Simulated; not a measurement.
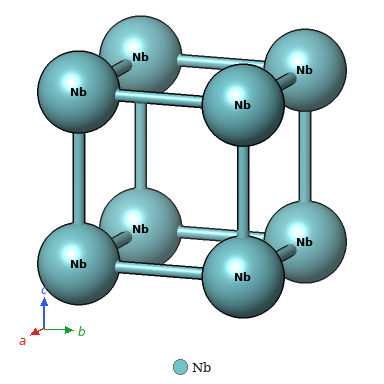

System: Nb, space group Pm-3m (No. 221). The picture shows the conventional cell.

Structure:
```
CELL_PARAMETERS angstrom
2.72009 0.00000 0.00000
0.00000 2.72009 0.00000
0.00000 0.00000 2.72009
ATOMIC_POSITIONS crystal
Nb 0.00000 0.00000 0.00000
```

Input of one of the runs behind the figure:
```
crystal:
  lattice:
    - [2.6833237155, 0.0, 0.0]
    - [0.0, 2.6833237155, 0.0]
    - [0.0, 0.0, 2.6833237155]
  atoms:
    - { symbol: Nb, position: [0.0, 0.0, 0.0], spin: 1.0 }
hamiltonian:
  xc: pbe
  pseudopotentials:
    kind: paw
    paw:
      Nb: "pseudopotentials/Nb.paw"
basis:
  ecutwfc: 420
  fft_grid_basis: typed
kpoints:
  mp_grid: { grid: [13, 13, 13], shift: [0, 0, 0] }
magnetization:
  spin_polarized: true
scf:
  occupations: { method: fermi_dirac, width: 0.05 }
  lower_state_search: "off"
output:
  stress: true
  write_density: true
  write_potential: true
  elf: true
  volumetric_format: npy
```

Command:
```bash
dft run input.yaml --threads 2 --pin off --max-ram 6144MiB --backend cpu --events-out ev --progress --plain --runs-dir out
```

How it was computed, with an electronic-structure code: plane-wave DFT, scalar-relativistic PAW made under PBE with cores redone for the functional, no dispersion; the given relaxed cell is scaled uniformly, energy at zero smearing counts from the unscaled cell, pressure at the given Fermi-Dirac smearing is positive in compression. Level: PBE, spin-polarised. The state reached is without moments.

```tsv
setting	value
wave cutoff	420 eV
smearing width	0.05 eV
k mesh	13×13×13
```

V(given) is 20.13 Å³/atom.

Predict the energy change per atom against V/V(given). The V/V(given) takes the values 0.88, 0.92, 0.96, 1.00, 1.04, 1.08, 1.12.

A third-order Birch–Murnaghan fit gives V0 = 20.05 Å³/atom, B0 = 134 GPa and B′ = 4.0. The energy change per atom is 140 meV at V/V(given) 0.88 and 106 meV at 1.12; the lowest computed point is at V/V(given) 1.00 (0 meV), and no other minimum shows.

```
V/V(given)  energy change per atom (meV)
      0.88                           140
      0.92                            56
      0.96                            12
      1.00                             0
      1.04                            15
      1.08                            52
      1.12                           106
```

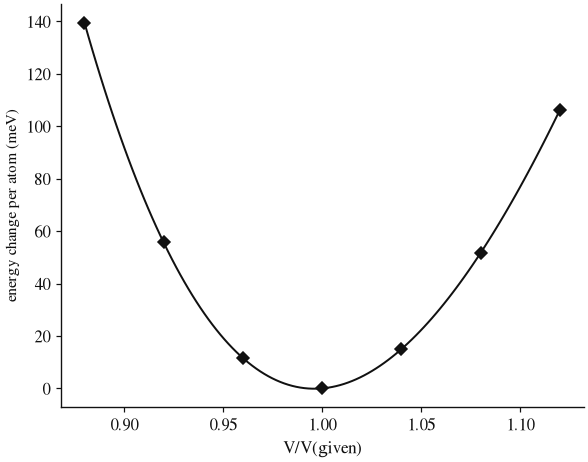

Caveats: search for a lower magnetic state is off.

Run times: 7 timed runs behind this (PBE equation of state) needed 2.1 to 3.6 s of wall time each (median 2.6 s), on 2 threads of Intel Xeon Platinum 8488C (Sapphire Rapids). The hosts were shared with other jobs. The program was a development build.
